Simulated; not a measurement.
Al2GaN3

Input

```
crystal:
  lattice:
    - [-1.5475536208, 1.590025924, 6.5119653285]
    - [1.4111451057, -1.6540786455, 6.4981396629]
    - [1.5516250609, 1.6576513205, -6.52787991]
  atoms:
    - { symbol: Al, position: [0.8317721325, 0.3112610235, 0.4904686644] }
    - { symbol: Al, position: [0.1790365712, 0.6780127002, 0.4984156084] }
    - { symbol: Ga, position: [0.5040465619, 0.0065152467, 0.5137753181] }
    - { symbol: "N", position: [0.0074037895, -0.0028170413, 0.0065084499] }
    - { symbol: "N", position: [0.3188551367, 0.8199586832, 0.4993385557] }
    - { symbol: "N", position: [0.6754848787, 0.1795749347, 0.5066580407] }
kpoints:
  mp_grid: { grid: [8, 8, 8] }
hamiltonian:
  xc: pbesol
scf:
  occupations: { method: fermi_dirac, width: 0.05 }
relax:
  f_tol: 0.01
  cell: {}
  max_steps: 120
output:
  write_density: true
  write_potential: true
  elf: true
  volumetric_format: npy
```

Run with:

```sh
dft run input.yaml --threads 2 --pin off --max-ram 2211MiB --backend cpu --events-out ev --progress --plain --runs-dir out
```

Below, planes, directions and counts refer to the conventional cell (a = 2.90 Å, b = 2.90 Å, c = 12.34 Å, α = 90.00°, β = 90.00°, γ = 90.00°).

The fields are those of the run's last geometry, not of the input's.

Space group I4/mmm (the run itself found P1); a cell that goes back to a database of computed crystals (as listed there, or changed since), not necessarily the ambient phase; started from the Ca2CuO3-71 prototype, which need not be the ambient phase; changed on purpose from its base cell (shaken).

The calculation used an electronic-structure code, DFT, PBEsol, plane waves, PAW.

Q: What can the converged valence pseudo-density and electron localisation function tell about the bonding?

A: Al–N (2.01 Å): ρ at the midpoint is about 0.53 e/Å³; the ELF peaks at about 0.85 in the valence shell of N, 0.8 Å from its nucleus, and is about 0.80 at the midpoint.
Ga–N (2.05 Å): ρ is about 0.58 e/Å³ halfway; the ELF peaks at about 0.80 in the valence shell of N, 0.7 Å from its nucleus, and is about 0.35 at the midpoint.
Al–N (2.05 Å): ρ at the midpoint is about 0.5 e/Å³; the ELF peaks at about 0.85 in the valence shell of N, 0.7 Å from its nucleus, and is about 0.80 at the midpoint.

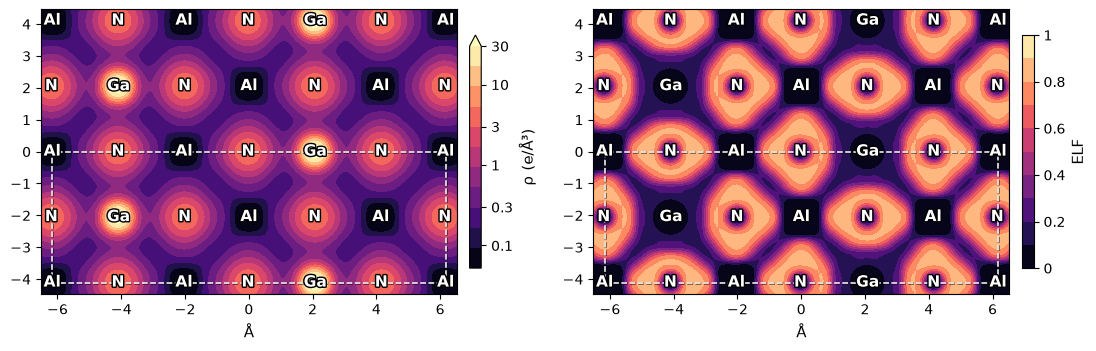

Computed valence pseudo-density and electron localisation function on the (11̄0) plane of the conventional cell, in this order. 

In a PAW calculation such maps are meaningful between the atoms, not at the nuclei.

A run of the PBEsol relaxation behind this (6 atoms in its input) needed 7.6 min of wall time on 2 threads of Arm Neoverse V1, with a peak memory of 0.71 GiB. The host was shared, and the program was a development build.
